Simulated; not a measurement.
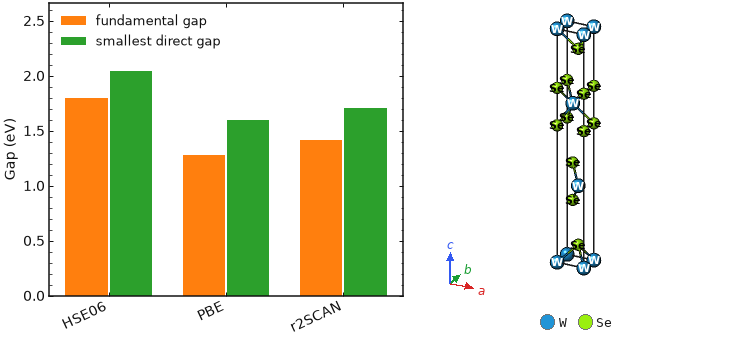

Gaps of WSe₂, space group R3m (No. 160), 3 atoms in the cell, 3R (MoS2) bulk type, uniaxial (z) strain +5.2%, at several levels of theory on one cell (plane waves and PAW; edges over the mesh and the special points).

Question: How does the gap depend on the level, and does its kind change?

Answer: In rising order: PBE 1.28 eV, r2SCAN 1.41 eV and HSE06 1.80 eV. It is indirect at every level.

Cost: 3 timed runs behind this (inputs of 3 atoms) needed 5.7 s to 2.4 min of wall time each, on 4 threads (processor not recorded). The program was a development build.
